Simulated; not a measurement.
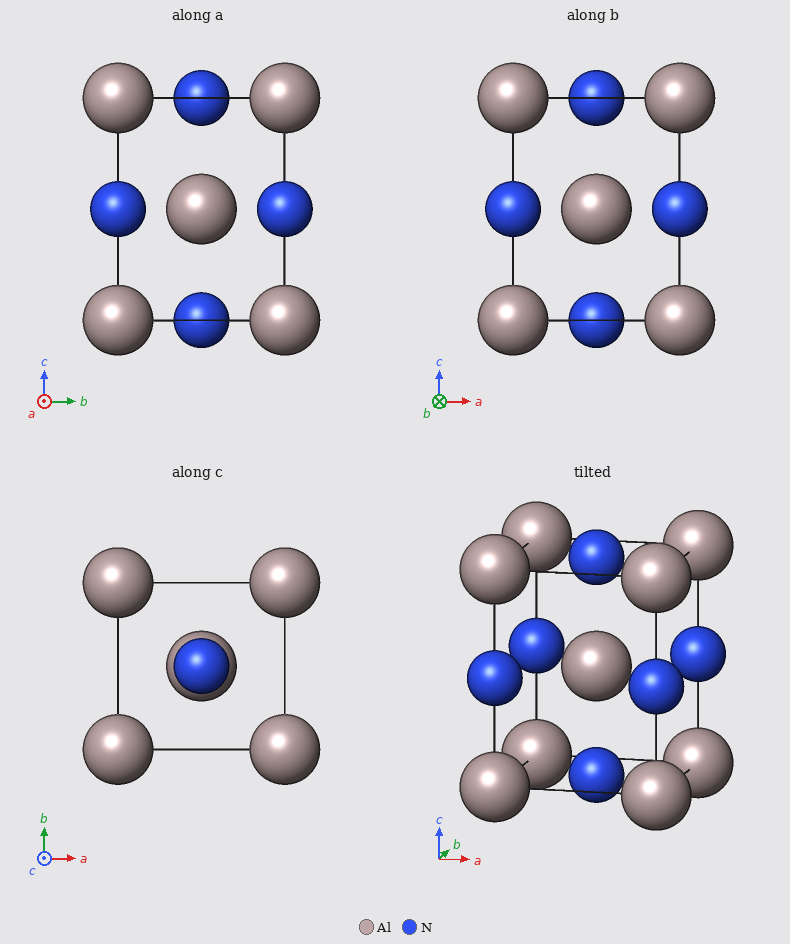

Shown here is a spheres-only view of the crystal, taken along the a axis, along the b axis, along the c axis and slightly off an axis. The conventional unit cell is drawn as a box.

Lattice parameters: a = 2.8551 Å, b = 2.8551 Å, c = 3.8027 Å, α = 90.000°, β = 90.000°, γ = 90.000°.

### Turn the picture into a CIF in P1 with every atom of the cell.

```cif
data_structure
_symmetry_space_group_name_H-M 'P 1'
_symmetry_Int_Tables_number 1
_cell_length_a 2.8551
_cell_length_b 2.8551
_cell_length_c 3.8027
_cell_angle_alpha 90.000
_cell_angle_beta 90.000
_cell_angle_gamma 90.000
_cell_volume 31.00
loop_
_atom_site_label
_atom_site_type_symbol
_atom_site_fract_x
_atom_site_fract_y
_atom_site_fract_z
_atom_site_occupancy
Al1 Al 0.0000 0.0000 0.0000 1
N1 N 0.0000 0.0000 0.5000 1
Al2 Al 0.5000 0.5000 0.5000 1
N2 N 0.5000 0.5000 0.0000 1
```

Its origin is a structure type filled with these elements by a generator (whether the compound takes this form wasn't checked). The cell was then strained or its atoms displaced on purpose. It was run through an electronic-structure code as a DFT input.

At this level of theory the cell isn't at rest (compressed, at 27 GPa), so its distances can differ from those at equilibrium, the more so the softer the solid.

Run time: the PBE single point behind this (2 atoms in its input) needed 0.46 s of wall time on 4 threads (processor not recorded). The program was a development build.
